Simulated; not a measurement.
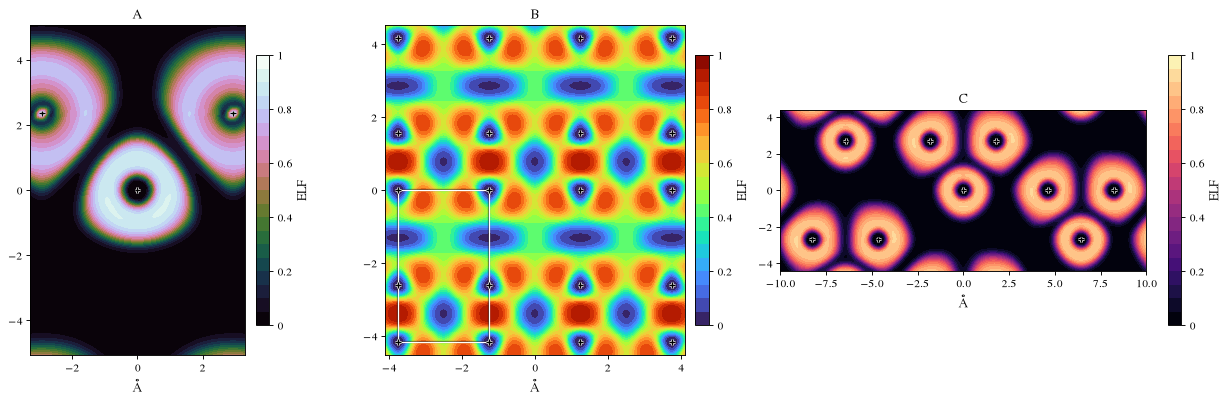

The electron localisation function of 3 systems, each on a plane through atoms (crosses mark nuclei in the plane).

Computed with DFT, PBE, plane waves, PAW.

System 1: BaBr$_{2}$, the (110) plane of the conventional cell. Space group R3m; started from the 3R (MoS2) bulk prototype, which need not be the ambient phase; changed on purpose from its base cell (epitaxial xy strain +0.9%).

```xyz
9
Lattice="4.6737 0.0000 0.0000 -2.3369 4.0476 0.0000 0.0000 0.0000 19.3225" Properties=species:S:1:pos:R:3 pbc="T T T"
Ba    0.0000    0.0000    0.0097
Ba    2.3369    1.3492    6.4506
Ba    0.0000    2.6984   12.8914
Br    0.0000    2.6984    1.8043
Br    0.0000    0.0000    8.2451
Br    2.3369    1.3492   14.6860
Br    0.0000    0.0000    4.6268
Br    2.3369    1.3492   11.0675
Br    0.0000    2.6984   17.5083
```

System 2: C, the (010) plane of the conventional cell. Space group P6₃/mmc; started from the lonsdaleite (2H) prototype, which need not be the ambient phase; computed pressure about 4 GPa in this cell.

```
C
1.0
     2.50320    0.00000    0.00000
    -1.25160    2.16783    0.00000
     0.00000    0.00000    4.16887
C
4
Cartesian
  0.0000 1.4452 2.3459
  1.2516 0.7226 0.2615
  0.0000 1.4452 3.9074
  1.2516 0.7226 1.8229
```

System 3: CsI, the (010) plane of the conventional cell. Space group I-4m2; started from the zincblende prototype, which need not be the ambient phase; changed on purpose from its base cell (epitaxial xy strain -4.9%).

**Which map belongs to which system?**

Panel A is system 3, CsI: the plane holds Cs and I. Cs–I (3.77 Å): the ELF peaks at about 0.80 in the valence shell of I, 1.3 Å from its nucleus, and drops to about 0.05 between the two atoms: a closed-shell, largely ionic contact. Panel B is system 2, C: the plane holds C. C–C (1.56 Å): the ELF peaks at about 0.95 between the atoms, as expected for a covalent bond. Panel C is system 1, BaBr$_{2}$: the plane holds Ba and Br. Ba–Br (3.24 Å): the ELF is about 0.15 at the midpoint (an ionic contact with no shared pair).

Cost: 3 timed runs behind this (PBE single point; inputs of 2 to 4 atoms) took 1 to 3.1 s of wall time each, on 2 to 4 threads of Arm Neoverse V1. Launch command of the longest: `dft run input.yaml --threads 4 --pin off --max-ram 3686MiB --backend cpu --events-out ev --progress --plain --runs-dir out`. The hosts were shared, so the times are rough. The program was a development build.
